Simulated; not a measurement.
Ti

Input file:

```
crystal:
  lattice:
    - [2.5997164306, 0.0, 0.0]
    - [0.0, 2.5997164306, 0.0]
    - [0.0, 0.0, 2.5997164306]
  atoms:
    - { symbol: Ti, position: [0.0, 0.0, 0.0] }
hamiltonian:
  xc: pbesol
  pseudopotentials:
    kind: paw
    paw:
      Ti: "pseudopotentials/Ti.paw"
basis:
  ecutwfc: 420
  fft_grid_basis: typed
kpoints:
  mp_grid: { grid: [20, 20, 20], shift: [0, 0, 0] }
magnetization:
  spin_polarized: false
scf:
  occupations: { method: fermi_dirac, width: 0.1 }
output:
  write_density: true
  write_potential: true
  elf: true
  volumetric_format: npy
```

Below, planes, directions and counts refer to the conventional cell (a = 2.60 Å, b = 2.60 Å, c = 2.60 Å, α = 90.00°, β = 90.00°, γ = 90.00°).

Space group Pm-3m; set up as Ti, simple cubic; a generated structure, not necessarily the stable one; computed without spin polarisation.

Method: DFT, PBEsol, plane waves (420 eV) with PAW, scalar-relativistic.

### What can the converged valence pseudo-density and electron localisation function tell about the bonding?

Ti–Ti (2.60 Å): ρ at the midpoint is about 0.28 e/Å³; the ELF is about 0.25 at the midpoint; no shared electron pair shows on this line.

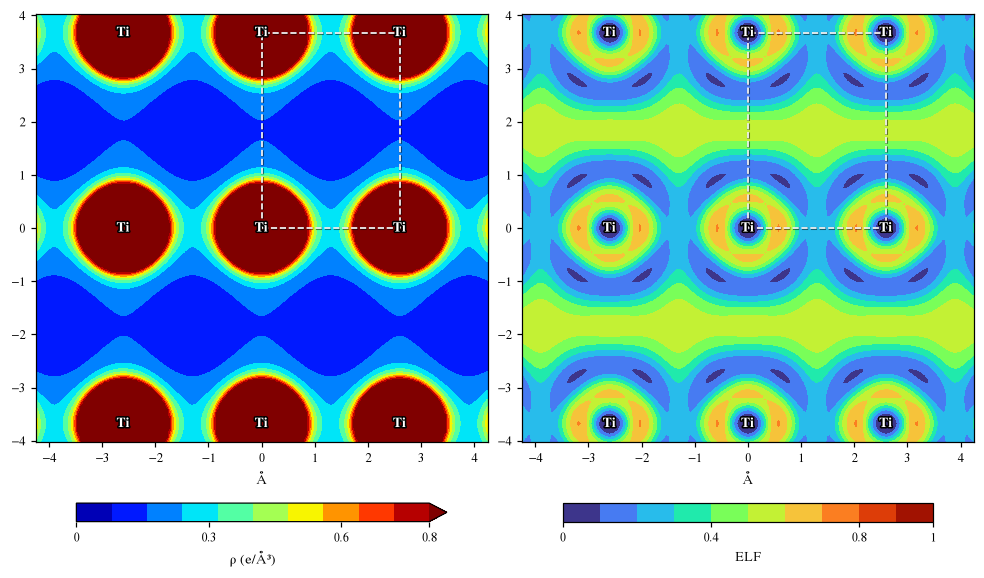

Computed valence pseudo-density and electron localisation function on the (110) plane of the conventional cell, in this order. 

Time and hardware: the run behind this took 1.6 s of wall time on 2 threads of Arm Neoverse V2. The host was shared with other jobs. The program was a development build.
